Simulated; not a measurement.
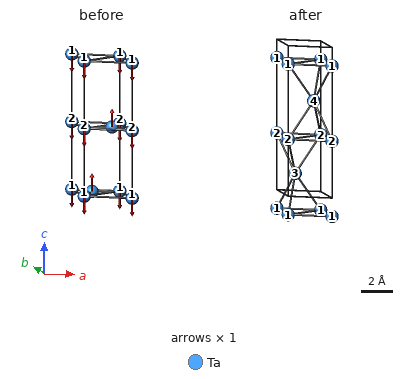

The structure of solid Ta (built on the C_186 type) (coarse preliminary run) before (left) and after (right) a relaxation, at one scale. The red arrows give the displacements (the part carried along by the change of the cell is left out), at their true length.

A ball-and-stick model of the cell of the calculation, seen slightly off an axis.

Case: C type (P6_3mc, No. 186).

Level of theory: DFT PBE, scalar-relativistic, plane waves, PAW. (plane-wave cutoff 420 eV; k-point mesh 6 × 6 × 2; occupations gaussian; smearing width 0.1 eV; no spin polarisation; cell and atoms relaxed; force threshold 0.04 eV/Å; at most 70 steps)

> Describe what moved and what it gained.

The largest moves relative to the cell, 1.21 Å, are those of Ta1, Ta2, Ta3 and Ta4. Ta3 goes along +c. Cell: a = b 3.235 → 2.957 Å (−8.6 %), c 8.892 → 9.901 Å (+11.3 %). Volume −7.0 %. Some distances before and after: Ta1–Ta4 4.782 → 3.007 Å, Ta1–Ta3 1.868 → 3.007 Å, Ta1–Ta1 3.235 → 2.957 Å. New near contacts form: Ta1–Ta4 (4.78 → 3.01 Å), Ta2–Ta3 (4.78 → 3.01 Å). The space group (tolerance 0.01 Å) goes from P6_3mc (No. 186) to P6_3/mmc (No. 194). After 22 accepted moves (23 points after the start) the energy has fallen by 11716 meV per atom. Largest force component: 0.99 eV/Å at the start, 0.0019 eV/Å at the end. The pressure goes from 199.11 to 0.11 GPa. The SCF was repeated once at an unchanged geometry on a basis and grid sized afresh for the cell, which shifted the energy by 0.5 meV per atom at most. The run took about 90 core-seconds on a shared host.
